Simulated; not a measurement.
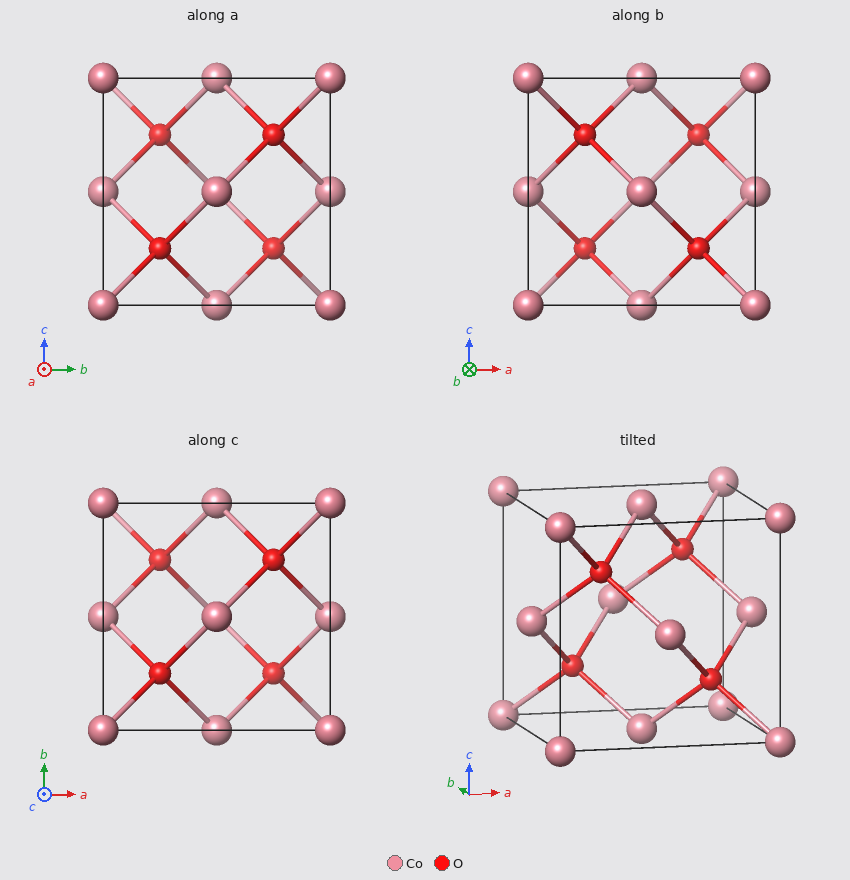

Crystal structure, ball-and-stick style, seen along the a axis, along the b axis, along the c axis and slightly off an axis. Atoms at the boundary of the conventional unit cell (the box) are drawn once for each face, edge or corner they touch.

Lattice parameters: a = 4.5415 Å, b = 4.5415 Å, c = 4.5415 Å, α = 90.000°, β = 90.000°, γ = 90.000°.

Q: Transcribe the picture into a CIF in P1 with every atom of the cell.

A:
```cif
data_structure
_symmetry_space_group_name_H-M 'P 1'
_symmetry_Int_Tables_number 1
_cell_length_a 4.5415
_cell_length_b 4.5415
_cell_length_c 4.5415
_cell_angle_alpha 90.000
_cell_angle_beta 90.000
_cell_angle_gamma 90.000
_cell_volume 93.67
loop_
_atom_site_label
_atom_site_type_symbol
_atom_site_fract_x
_atom_site_fract_y
_atom_site_fract_z
_atom_site_occupancy
Co1 Co 0.0000 0.0000 0.0000 1
O1 O 0.2500 0.2500 0.7500 1
Co2 Co 0.0000 0.5000 0.5000 1
O2 O 0.2500 0.7500 0.2500 1
Co3 Co 0.5000 0.0000 0.5000 1
O3 O 0.7500 0.2500 0.2500 1
Co4 Co 0.5000 0.5000 0.0000 1
O4 O 0.7500 0.7500 0.7500 1
```

The starting point was a structure type filled with these elements by a generator (whether the compound takes this form wasn't checked). Earlier steps of the study, as a rule a relaxation of our own, may have changed the cell and positions, so they can lie some per cent off the listed ones. The program was used for an electronic-structure calculation on it.

The r2SCAN+U single point behind this (4 atoms in its input) took 89 s of wall time on one thread of Intel Xeon 6975P-C (Granite Rapids), with a peak memory of 1.7 GiB. The command was `dft run input.yaml --threads 1 --pin off --max-ram 2560MiB --backend cpu --events-out ev --progress --plain --runs-dir out`. The host was shared with other jobs. The program was a development build.
